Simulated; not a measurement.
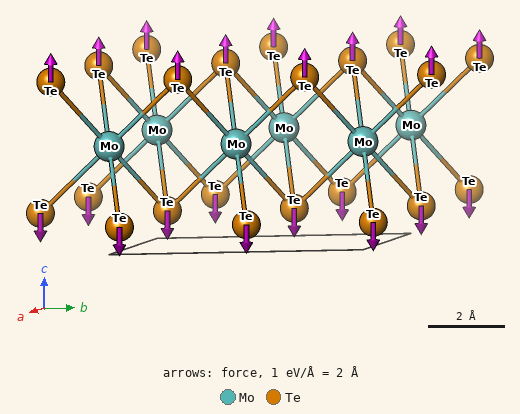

Starting geometry of a slab of composition Te₂Mo with the computed forces as purple arrows. The picture is a ball-and-stick view of the 1 × 2 repeat of the cell, outlined in the plane, without the vacuum, seen slightly off an axis.

Case: biaxial strain -0.020, atoms relaxed.

Method: DFT PBE+D3(BJ), scalar-relativistic, plane waves, PAW.

Input file:
```yaml
crystal:
  lattice:
    - [3.375980593, 0.0, 0.0]
    - [-1.6879902965, 2.9236849562, 0.0]
    - [0.0, 0.0, 32.0]
  atoms:
    - { symbol: Mo, position: [0.0, 0.0, 0.5] }
    - { symbol: Te, position: [0.3333333333, 0.6666666667, 0.5586699681] }
    - { symbol: Te, position: [0.6666666667, 0.3333333333, 0.4413300319] }
  periodic: [true, true, false]
basis:
  ecutwfc: 420
kpoints:
  mp_grid: { grid: [12, 12, 1] }
  band_path:
    path:
      - [0, 0, 0]
      - [0.5, 0, 0]
      - [0.3333333333333, 0.3333333333333, 0]
      - [0, 0, 0]
    npoints: 8
hamiltonian:
  xc: pbe
  dispersion: d3bj
scf:
  occupations: { method: gaussian, width: 0.1 }
output:
  forces: true
  stress: true
  eigenvalues: true
  write_density: true
  write_potential: true
  elf: true
  volumetric_format: npy
relax:
  adjacent_minimum: "off"
  f_tol: 0.01
  max_steps: 40
```

Run as
```bash
dft run input.yaml --threads 1 --pin off --max-ram 2560MiB --backend cpu --events-out ev --progress --plain --runs-dir out
```

> What follows when this structure is relaxed?

It isn't relaxed: the largest force vector, on Te atoms, is 0.39 eV/Å. The atoms end up moving mostly along the starting forces (cosine between the two patterns 1.00). After 2 accepted moves (3 points after the start) the energy has fallen by 11.6 meV per cell of the calculation. The largest force component goes from 0.39 to 0.00066 eV/Å. The line search rejected the trial step at point 1 of the run, counted from 0. The largest moves relative to the layer's centre, 0.030 Å, are those of Te2 and Te3. Te2 goes along the normal (+c). Mo stays in place. The lattice vectors keep their values. Near-neighbour distances that change, for instance: Mo1–Te2 2.706 → 2.727 Å. The run took 2.6 min on 1 thread of Intel(R) Xeon(R) Processor @ 2.50GHz (Skylake/Cascade Lake), with other jobs on the host, peak memory 0.58 GiB.
